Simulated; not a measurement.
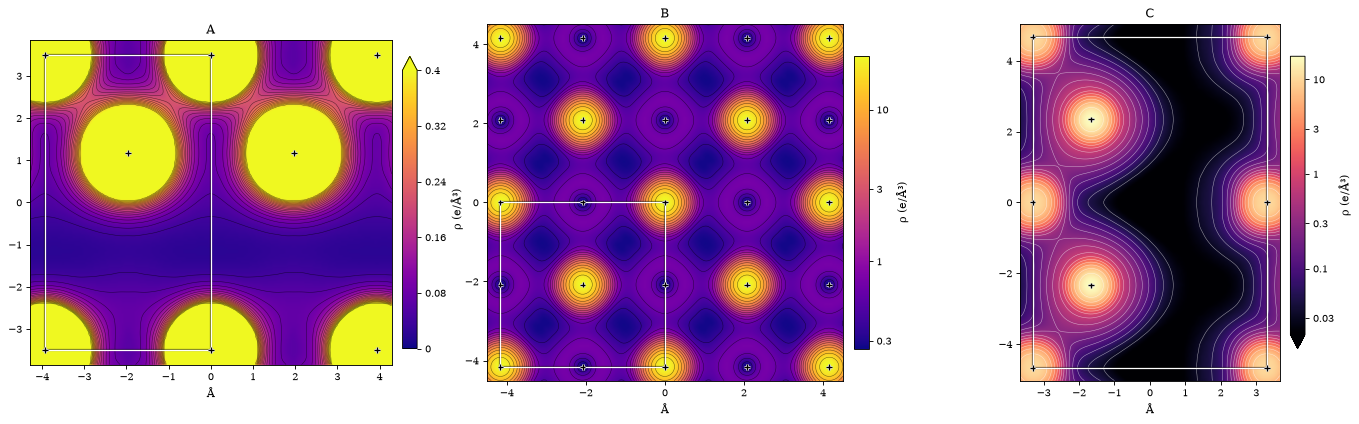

The valence pseudo-density of 3 systems, each on a plane through atoms (crosses mark nuclei in the plane).

Level of theory: Kohn-Sham DFT of a periodic cell, B3LYP, built-in PAW.

System 1: TePd, the (110) plane of the conventional cell. Space group P-6m2; a generated structure, not necessarily the stable one; built by placing these elements on a known structure type; computed pressure about −9 GPa in this cell.

```
Pd Te
1.0
     4.03477    0.00000    0.00000
    -2.01739    3.49422    0.00000
     0.00000    0.00000    3.93774
Pd Te
1 1
Direct
  0.00000 0.00000 0.00000
  0.66667 0.33333 0.50000
```

System 2: TiTe, the (101) plane of the conventional cell. Space group F-43m; a generated structure, not necessarily the stable one; built by placing these elements on a known structure type; computed pressure about −6 GPa in this cell.

System 3: CrB, the (001) plane of the conventional cell. Space group Fm-3m; a generated structure, not necessarily the stable one; spin-polarised.

Match each panel to its system.

Panel A is system 1, TePd: the plane holds Pd and Te. Te–Pd (3.05 Å): the density is about 0.22 e/Å³ at the midpoint. Panel B is system 3, CrB: the plane holds Cr and B. Cr–B (2.08 Å): the density is about 0.59 e/Å³ at the midpoint. Panel C is system 2, TiTe: the plane holds Ti and Te. Ti–Te (2.87 Å): the density is about 0.33 e/Å³ at the midpoint, with its minimum of 0.3 e/Å³ about 1.3 Å from Ti.

Run times: 3 timed runs behind this (B3LYP single point; inputs of 2 atoms) needed 12 to 77 s of wall time each, on one NVIDIA H100 GPU, with 2 threads of AMD EPYC 7R13 (Zen 3). The hosts were shared, so the times are rough. The program was a development build.
